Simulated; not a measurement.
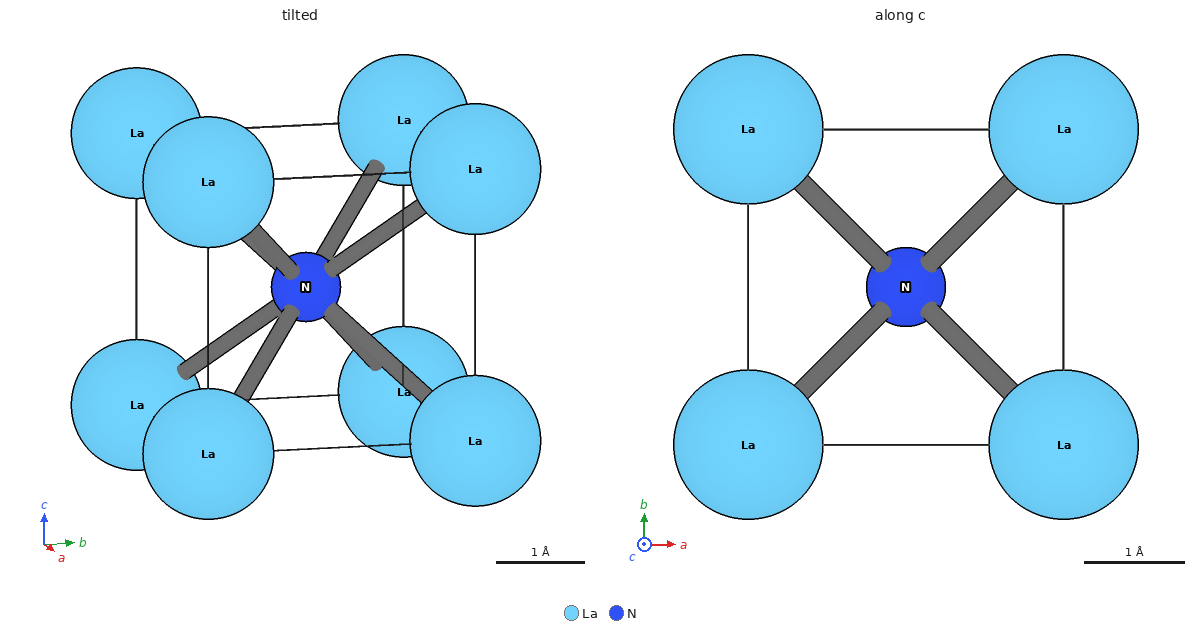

Structure drawing (ball-and-stick), viewed slightly off an axis and along the c axis. The parallelepiped is the conventional unit cell. Cell: a = 3.17 Å, b = 3.17 Å, c = 3.17 Å, α = 90.00°, β = 90.00°, γ = 90.00°.

The cell started as a random cell made by a generator, so it need not be a real form of the compound. Earlier steps of the study may have refined or changed the cell and positions. A calculation with the program used it as input.

Question: Explain the picture.

Answer: The material is LaN. The atoms follow space group Pm-3m (No. 221); the Bravais lattice is primitive cubic. Among the common structure types it is caesium chloride (CsCl, B2) type. Cell content 1 La, 1 N; Z = 1. La sits among eight N in a cubic arrangement at about 2.7 Å. Each N has eight La in a cubic arrangement at about 2.7 Å. The bonds build a three-dimensional framework.

Results below were computed with DFT PBE, scalar-relativistic, plane waves, PAW; the settings were a cutoff energy of 420 eV, k-point mesh 18×18×18, Gaussian smearing of 0.1 eV, no spin polarisation.

Question: Classify it as metallic or gapped, with the value.

Answer: No gap: in this calculation bands cross the Fermi level.

Question: What are the atomic charges by Bader's partition?

Answer: La +1.64 e; N -1.64 e.

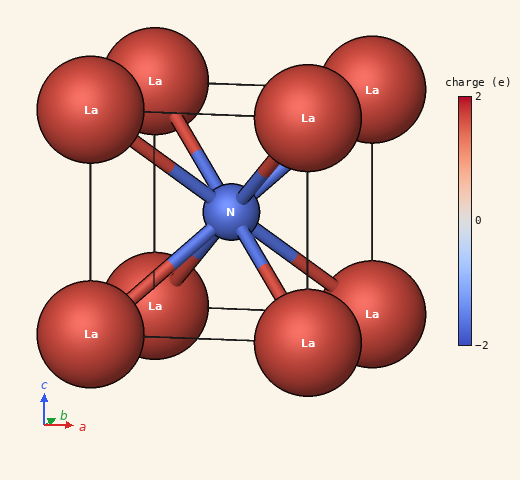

The atoms coloured by those charges. The run's cell of 2 atoms is drawn.

Question: Are forces and stress small enough to call this relaxed?

Answer: Yes. All forces vanish to within 0.01 eV/Å. The pressure is 0.0 GPa, close to zero.

The PBE single point behind this (2 atoms in its input) took 16 s of wall time on one thread of Arm Neoverse V2, with a peak memory of 0.38 GiB. Command: `dft run input.yaml --threads 1 --pin off --max-ram 2048MiB --backend cpu --events-out ev --progress --plain --runs-dir out`. The host was shared, and the program was a development build.
